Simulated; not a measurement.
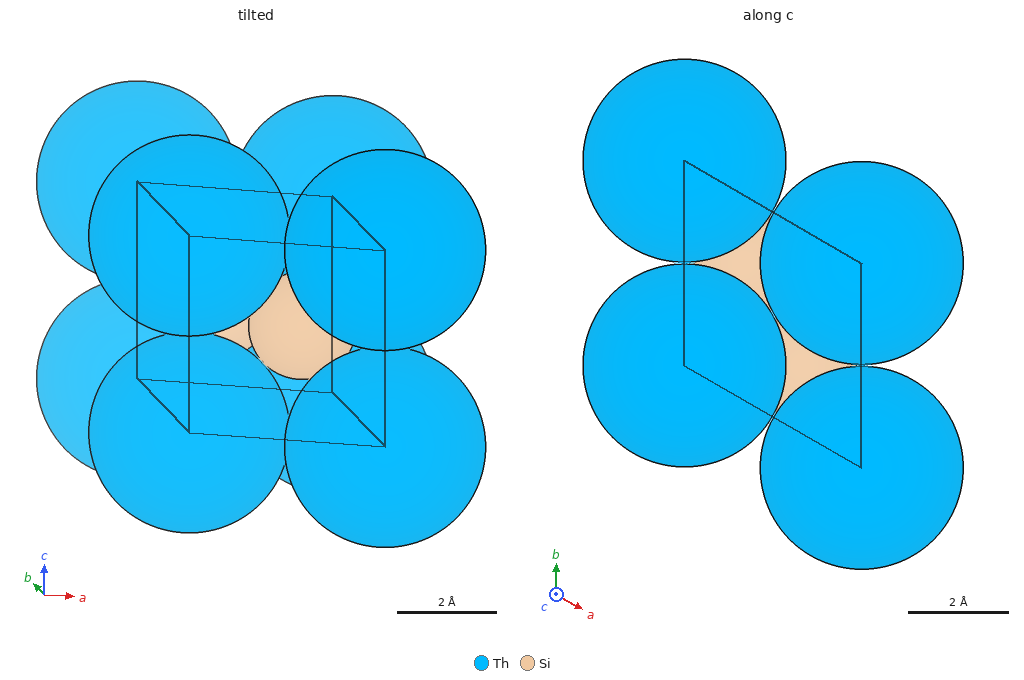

A space-filling rendering, viewed slightly off an axis and along the c axis. Thin lines show the conventional unit cell, with boundary atoms drawn in all their periodic places. Cell: a = 4.13 Å, b = 4.13 Å, c = 4.16 Å, α = 90.00°, β = 90.00°, γ = 120.00°.

Starting structure: a structure type known for this compound. Earlier steps of the study may have refined or changed the cell and positions. The program was used for an electronic-structure calculation on it.

Q: What structure is drawn here?

A: The material is ThSi$_{2}$. The symmetry is that of P6/mmm (No. 191), on a primitive hexagonal lattice. The structure is of the kind named AlB₂ type. With Z = 1, the cell contains 1 Th, 2 Si. About every Th there are twelve Si at about 3.2 Å. Si is linked to six Th and three Si (about 3.2 Å to Th, 2.4 Å to Si).

Setup: DFT PBE, scalar-relativistic, plane waves, PAW; a cutoff energy of 420 eV, 10×10×8 k-points, Gaussian smearing of 0.05 eV, no spin polarisation.

Q: Classify it as metallic or gapped, with the value.

A: No gap: in this calculation bands cross the Fermi level.

Q: What are the atomic charges by Bader's partition?

A: Th +1.53 e; Si -0.77 e.

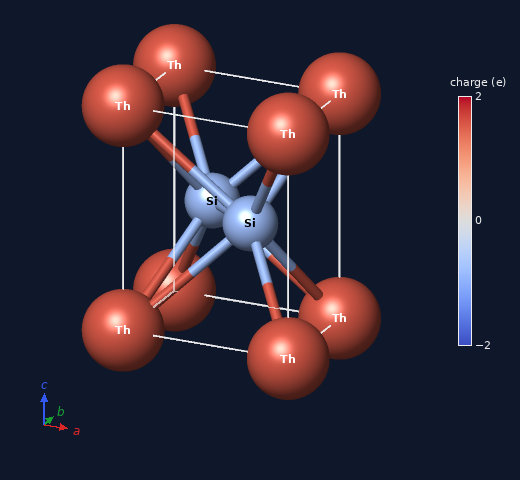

The atoms coloured by those charges. The run's cell of 3 atoms is drawn.

Q: Can this geometry be taken as optimised?

A: Yes. All forces vanish to within 0.01 eV/Å. The pressure is 0.0 GPa, close to zero.

Run time: a run of the PBE single point behind this (3 atoms in its input) took 15 s (wall time) on 2 threads (processor not recorded). Launch command: `dft run input.yaml --threads 2 --pin off --max-ram 2662MiB --backend cpu --events-out ev --progress --plain --runs-dir out`. The program was a development build.
